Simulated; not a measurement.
# What a change does: single-point calculation on NiSb

System: NiSb (2 atoms in the cell).
Method of the first run: DFT with r2SCAN, PAW plane waves, spin-polarised.

The structure is a generated one, with these elements put on the sites of a known structure type; it need not be a known phase. Text and figures count atoms from 1; the logs count them from 0 in places.

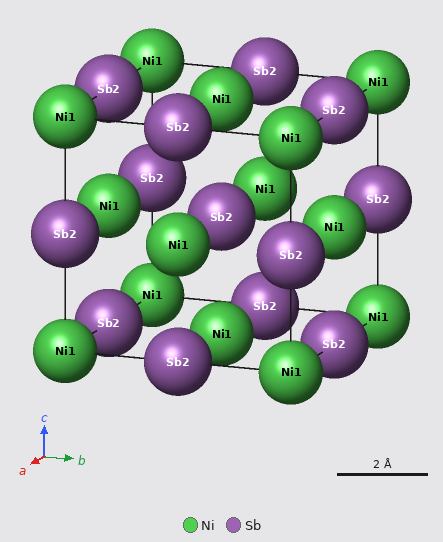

**Figure 1.** The input geometry (spheres-only view of the cell 4 times as large as that of the calculation, set on its symmetry axes, seen slightly off an axis; atoms are numbered from 1 in the order of the input).

### Input file, the first run
```yaml
crystal:
  lattice:
    - [0.0, 2.71263083, 2.71263083]
    - [2.71263083, 0.0, 2.71263083]
    - [2.71263083, 2.71263083, 0.0]
  atoms:
    - { symbol: Ni, position: [0.0, 0.0, 0.0] }
    - { symbol: Sb, position: [0.5, 0.5, 0.5] }
kpoints:
  mp_grid: { grid: [6, 6, 6], shift: [0, 0, 0] }
magnetization:
  spin_polarized: true
scf:
  occupations: { method: fermi_dirac }
hamiltonian:
  pseudopotentials: { kind: paw }
  xc: r2scan
basis:
  ecutwfc: 500
output:
  forces: true
  stress: true
  eigenvalues: true
```

Command:
```bash
dft run input.yaml --threads 1 --pin off --max-ram 2560MiB --backend cpu --events-out ev --progress --plain --runs-dir out
```

Hardware: 1 thread of Arm Neoverse V2, 24 GiB of memory available, shared host.

### Output, shortened to warnings, some set-up lines, iterations and results (the first run)
```
Basis set: ecut = 500 eV, 965 PW (Γ), exchange–correlation on 120×120×120 points (64 copies of the dense FFT grid, shifted against one another)
Symmetry: 48 space group operations
k-points: 16 of 216
Initial density: superposition of atomic densities (chi_scale 0.1, normalization cell, long waves kept (reshape's long-wave potential 0.00 eV rms))
[...]
SCF iter   1: F=—  HF=-12347.010708 eV  |F-HF|=—  |Δ(HF+E_count)|=         —  Δρ=1.21e-1 (↑1.21e-1 ↓1.21e-1)  dr2=1.97e1  dr2_τ=3.02e-2  dr2_m=0.00e0  M=0.000 μB ∫|m|=0.000 …
SCF iter   2: F=—  HF=-12342.887430 eV  |F-HF|=—  |Δ(HF+E_count)|=    4.12e0  Δρ=1.25e-1 (↑5.08e-2 ↓1.25e-1)  dr2=1.27e0  dr2_τ=3.34e-2  dr2_m=2.65e0  M=2.043 μB ∫|m|=2.043 …
SCF iter   3: F=—  HF=-12344.185062 eV  |F-HF|=—  |Δ(HF+E_count)|=         —  Δρ=6.48e-2 (↑6.48e-2 ↓2.97e-2)  dr2=5.57e-1  dr2_τ=2.03e-2  dr2_m=5.80e-1  M=0.741 μB ∫|m|=0.749 …
SCF iter   4: F=—  HF=-12344.114109 eV  |F-HF|=—  |Δ(HF+E_count)|=   7.10e-2  Δρ=6.17e-2 (↑2.68e-2 ↓6.17e-2)  dr2=1.20e0  dr2_τ=4.27e-3  dr2_m=6.28e-1  M=0.568 μB ∫|m|=0.568 …
SCF iter   5: F=—  HF=-12344.101997 eV  |F-HF|=—  |Δ(HF+E_count)|=   1.21e-2  Δρ=3.66e-2 (↑3.66e-2 ↓1.53e-2)  dr2=1.99e-1  dr2_τ=1.01e-3  dr2_m=1.63e-1  M=0.556 μB ∫|m|=0.558 …
[... 11 lines ...]
SCF iter  17: F=-12344.182467 eV  HF=-12344.182467 eV  |F-HF|=2.75e-8  |Δ(HF+E_count)|=   5.74e-7  Δρ=8.24e-6 (↑8.24e-6 ↓3.37e-6)  dr2=3.76e-8  dr2_τ=1.04e-10  dr2_m=3.86e-9  …
SCF iter  18: F=-12344.182467 eV  HF=-12344.182467 eV  |F-HF|=4.29e-9  |Δ(HF+E_count)|=   4.40e-8  Δρ=3.27e-6 (↑3.27e-6 ↓1.05e-6)  dr2=5.31e-9  dr2_τ=1.16e-11  dr2_m=5.44e-10 …
SCF iter  19: F=-12344.182467 eV  HF=-12344.182467 eV  |F-HF|=3.82e-11  |Δ(HF+E_count)|=   1.26e-8  Δρ=9.88e-7 (↑9.88e-7 ↓2.44e-7)  dr2=1.93e-10  dr2_τ=1.75e-12  …
SCF iter  20: F=-12344.182467 eV  HF=-12344.182467 eV  |F-HF|=2.82e-10  |Δ(HF+E_count)|=   5.96e-9  Δρ=5.25e-7 (↑5.25e-7 ↓4.79e-7)  dr2=3.07e-10  dr2_τ=3.27e-13  …
SCF 1 converged in 20 iterations: F = -12344.182467 eV  dr2 = 3.07e-10
SCF converged after 20 iterations
Magnetization: 0.0552 μB (16.5276 up, 16.4724 down)
Absolute magnetization: 0.0562 μB (∫|ρ↑−ρ↓|, with the PAW one-centre terms)
Spin contamination: 0.0004 ħ² per cell (⟨S²⟩ above its minimum at these occupations)
Per-site moments (μB) at R_I (Å): [(0.05224280073647988, 1.118960217375), (0.0006823860155707482, 1.118960217375)]
Free energy (F): -12344.182467 eV
Harris-Foulkes:  -12344.182467 eV  (|F-HF|=2.82e-10)
Internal energy: -12344.118811 eV  (E = F + TS)
E sigma→0 (E₀):  -12344.150639 eV
Entropy (-TS):   -0.063656 eV (-31.828 meV/atom)
Fermi energy:    12.096101 eV
--- Per-component energies (eV) ---
  E_band       = -547.106132
  E_kinetic    = 488.779418
  E_local      = -5767.077540  (includes V_loc(G=0)·N_el)
  E_nonlocal   = 1012.299453
  E_hartree    = 2501.678635
  E_xc         = -203.834249
  E_vxc        = -216.307102  (∫ρ·V_xc dr)
  E_paw        = -6254.825954  (= ΣΔE_a)
  E_vpaw       = -1083.473935  (= ΣTr[D̂ρ^β])
  E_aug_tail   = 0.000227  (compensation charges beyond the density's cutoff)
  E_vtau       = 15.317650  (kinetic-family band-sum trace: ∫τ·v_τ [+ j·A + Jᵃ·Aᵃ] dr)
  E_ewald      = -4121.344771
  E_core_change = 0.205968  (= ΣΔE_core)
  E_smearing   = -0.063656  (= −TS)
  E_closure    = -0.000000  (closes the sum)
  Σ components = -12344.182467   (vs F -12344.182467, Δ=0.00e0)
--- Forces (eV/Å), atoms counted from 1 ---
  atom   1  Ni    -0.00000000     0.00000000    -0.00000000
  atom   2  Sb     0.00000000    -0.00000000    -0.00000000
  max |Σ_I F_I| component: 7.85e-29 eV/Å
--- Stress (GPa, compression-positive) ---
       -9.378280      -0.000000      -0.000000
       -0.000000      -9.378280      -0.000000
       -0.000000      -0.000000      -9.378280
  P = ⅓ Tr σ = -9.3783 GPa (-93.783 kbar)
```

The input of the second run differs as follows (lines with − go, lines with + come):
```diff
+  n_extra_bands: 1
-  xc: r2scan
+  xc: lda
```

What does this change do to the results?

The total energies belong to different methods, so their difference says nothing on which is more stable or more accurate. The net moment of the cell goes from 0.06 to 0.00 μB. The pressure goes from −9.38 to −14.08 GPa. The functional changes from r2SCAN to LDA. The SCF takes 15 iterations against 20. On the same kind of shared host the second run took about 0.26 times as long.

### Output, shortened to warnings, some set-up lines, iterations and results (the second run)
```
Basis set: ecut = 500 eV, 965 PW (Γ)
Symmetry: 48 space group operations
k-points: 16 of 216
Initial density: superposition of atomic densities (chi_scale 0.1, normalization cell, long waves kept (reshape's long-wave potential 0.00 eV rms))
[...]
SCF iter   1: F=—  HF=-12111.490284 eV  |F-HF|=—  |Δ(HF+E_count)|=         —  Δρ=1.10e-1 (↑1.10e-1 ↓1.10e-1)  dr2=1.70e1  dr2_m=0.00e0  M=0.000 μB ∫|m|=0.000 μB  β_m=0.30  …
SCF iter   2: F=—  HF=-12107.807476 eV  |F-HF|=—  |Δ(HF+E_count)|=    3.68e0  Δρ=1.45e-1 (↑4.62e-2 ↓1.45e-1)  dr2=2.39e0  dr2_m=3.05e0  M=2.159 μB ∫|m|=2.159 μB  ethr=3.10e-3 …
SCF iter   3: F=—  HF=-12109.219816 eV  |F-HF|=—  |Δ(HF+E_count)|=         —  Δρ=8.73e-2 (↑8.73e-2 ↓3.32e-2)  dr2=9.26e-1  dr2_m=1.04e0  M=0.611 μB ∫|m|=0.616 μB  β_m=0.30  …
SCF iter   4: F=—  HF=-12109.047472 eV  |F-HF|=—  |Δ(HF+E_count)|=   1.72e-1  Δρ=7.94e-2 (↑3.20e-2 ↓7.94e-2)  dr2=1.79e0  dr2_m=1.04e0  M=0.378 μB ∫|m|=0.381 μB  β_m=0.39  …
SCF iter   5: F=—  HF=-12108.952316 eV  |F-HF|=—  |Δ(HF+E_count)|=   9.52e-2  Δρ=4.80e-2 (↑4.80e-2 ↓1.80e-2)  dr2=2.84e-1  dr2_m=3.14e-1  M=0.441 μB ∫|m|=0.442 μB  β_m=0.42  …
[... 6 lines ...]
SCF iter  12: F=—  HF=-12108.939367 eV  |F-HF|=—  |Δ(HF+E_count)|=   3.97e-7  Δρ=5.78e-5 (↑5.78e-5 ↓5.78e-5)  dr2=4.15e-6  dr2_m=0.00e0  M=0.000 μB ∫|m|=0.000 μB  β_m=0.93  …
SCF iter  13: F=—  HF=-12108.939366 eV  |F-HF|=—  |Δ(HF+E_count)|=   4.07e-7  Δρ=1.19e-5 (↑1.19e-5 ↓1.19e-5)  dr2=1.79e-7  dr2_m=0.00e0  M=0.000 μB ∫|m|=0.000 μB  β_m=0.96  …
SCF iter  14: F=—  HF=-12108.939366 eV  |F-HF|=—  |Δ(HF+E_count)|=   1.42e-8  Δρ=1.51e-5 (↑1.51e-5 ↓1.51e-5)  dr2=2.45e-7  dr2_m=0.00e0  M=0.000 μB ∫|m|=0.000 μB  β_m=0.96  …
SCF iter  15: F=-12108.939366 eV  HF=-12108.939366 eV  |F-HF|=1.00e-8  |Δ(HF+E_count)|=   2.81e-8  Δρ=2.89e-6 (↑2.89e-6 ↓2.89e-6)  dr2=8.63e-9  dr2_m=0.00e0  M=0.000 μB …
SCF 1 converged in 15 iterations: F = -12108.939366 eV  dr2 = 8.63e-9
SCF converged after 15 iterations
Magnetization: 0.0000 μB (16.5000 up, 16.5000 down)
Absolute magnetization: 0.0000 μB (∫|ρ↑−ρ↓|)
Spin contamination: not available (both channels occupy the highest level that they solve, and more of it may lie above: more bands (scf.n_extra_bands) resolve it)
Per-site moments (μB) at R_I (Å): [(0.0, 1.118960217375), (0.0, 1.118960217375)]
Free energy (F): -12108.939366 eV
Harris-Foulkes:  -12108.939366 eV  (|F-HF|=1.00e-8)
Internal energy: -12108.874093 eV  (E = F + TS)
E sigma→0 (E₀):  -12108.906730 eV
Entropy (-TS):   -0.065273 eV (-32.636 meV/atom)
Fermi energy:    11.843842 eV
--- Per-component energies (eV) ---
  E_band       = -519.512386
  E_kinetic    = 491.955603
  E_local      = -5765.613294  (includes V_loc(G=0)·N_el)
  E_nonlocal   = 1012.566938
  E_hartree    = 2490.338281
  E_xc         = -220.665012
  E_vxc        = -204.548670  (∫ρ·V_xc dr)
  E_paw        = -5997.104972  (= ΣΔE_a)
  E_vpaw       = -1034.557472  (= ΣTr[D̂ρ^β])
  E_aug_tail   = 0.000189  (compensation charges beyond the density's cutoff)
  E_ewald      = -4121.344771
  E_core_change = 0.992944  (= ΣΔE_core)
  E_smearing   = -0.065273  (= −TS)
  E_closure    = -0.000000  (closes the sum)
  Σ components = -12108.939366   (vs F -12108.939366, Δ=0.00e0)
--- Forces (eV/Å), atoms counted from 1 ---
  atom   1  Ni    -0.00000000     0.00000000     0.00000000
  atom   2  Sb     0.00000000    -0.00000000     0.00000000
  max |Σ_I F_I| component: 4.34e-29 eV/Å
--- Stress (GPa, compression-positive) ---
      -14.080130       0.000000      -0.000000
        0.000000     -14.080130       0.000000
       -0.000000       0.000000     -14.080130
  P = ⅓ Tr σ = -14.0801 GPa (-140.801 kbar)
```

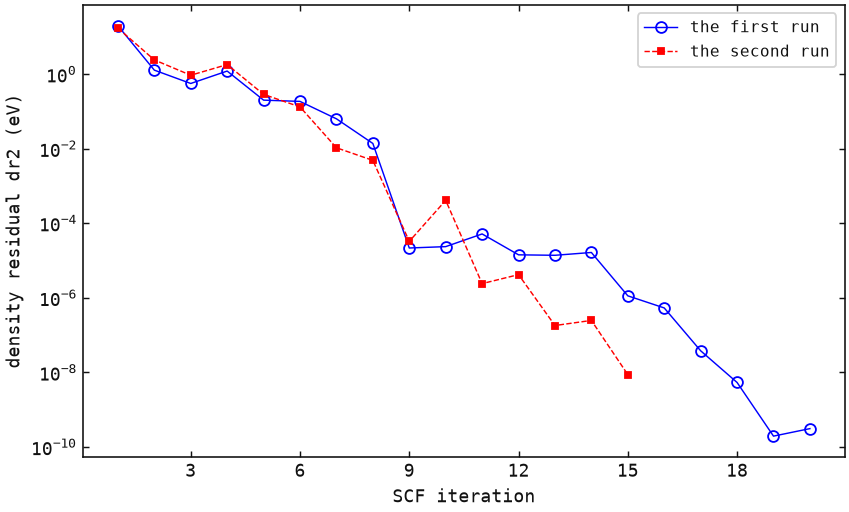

**Figure 2.** Convergence of the two runs: density residual dr2 against the SCF iteration. The first run takes 20 iterations in all, and the second run takes 15.

### The two runs side by side

```csv
quantity,the first run,the second run
outcome,converged,converged
free energy per atom (eV),−6172.0912,−6054.4697
"energy per atom, smearing taken to zero (eV)",−6172.0753,−6054.4534
net moment of the cell (μB),0.06,0.00
absolute moment of the cell (μB),0.06,0.00
pressure (GPa),−9.38,−14.08
largest force (eV/Å),0.000,0.000
SCF iterations,20,15
irreducible k-points,16,16
plane waves at Γ,965,965
wall time (shared host),8.6 s,2.2 s
```

For both runs: Warnings: spin is on but no starting moments are given. For the first run: The cell is under a tension of 9.4 GPa at this level, so it is not at its volume of zero pressure. For the second run: The cell is under a tension of 14.1 GPa at this level, so it is not at its volume of zero pressure.
